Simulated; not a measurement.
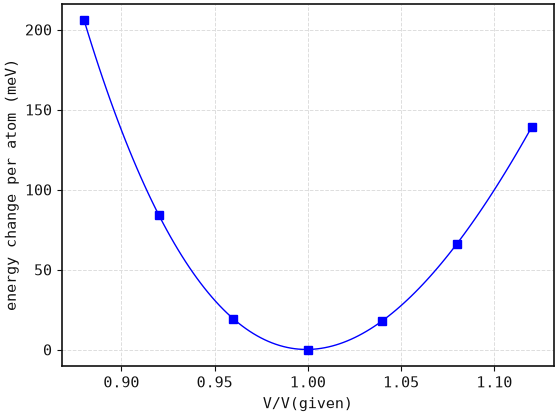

The figure shows the energy change per atom against V/V(given) for Mo, space group P6/mmm (No. 191).

Structure:
```xyz
3
Lattice="4.6907 0.0000 0.0000 -2.3453 4.0623 0.0000 0.0000 0.0000 2.5752" Properties=species:S:1:pos:R:3 pbc="T T T"
Mo   -2.3453    4.0623    0.0000
Mo    0.0000    2.7082    1.2876
Mo    2.3453    1.3541    1.2876
```

Method: plane-wave DFT, scalar-relativistic PAW made under PBE with cores redone for the functional, no dispersion; the given relaxed cell is scaled uniformly, energy at zero smearing counts from the unscaled cell, pressure at the given Fermi-Dirac smearing is positive in compression. Level: RPBE, no spin polarisation.

- wave cutoff: 420 eV
- smearing width: 0.1 eV
- k mesh: 9×9×14

V(given) is 16.36 Å³/atom.

From this curve and the settings, what does the calculation give for the pressure at the same points?

The pressure falls from 37.89 GPa at V/V(given) 0.88 to −20.16 GPa at 1.12, and changes sign near 1.00.

```json
{"V/V(given)": "0.88", "pressure (GPa)": "37.89"}
{"V/V(given)": "0.92", "pressure (GPa)": "22.56"}
{"V/V(given)": "0.96", "pressure (GPa)": "10.13"}
{"V/V(given)": "1.00", "pressure (GPa)": "0.04"}
{"V/V(given)": "1.04", "pressure (GPa)": "-8.16"}
{"V/V(given)": "1.08", "pressure (GPa)": "-14.80"}
{"V/V(given)": "1.12", "pressure (GPa)": "-20.16"}
```

Run times: 7 timed runs behind this (RPBE equation of state; inputs of 3 atoms) took 2.3 to 3.5 s of wall time each (median 2.5 s), on 2 threads of Arm Neoverse V2. Launch command: `dft run input.yaml --threads 2 --pin off --max-ram 5120MiB --backend cpu --events-out ev --progress --plain --runs-dir out`. The hosts were shared with other jobs. The program was a development build.
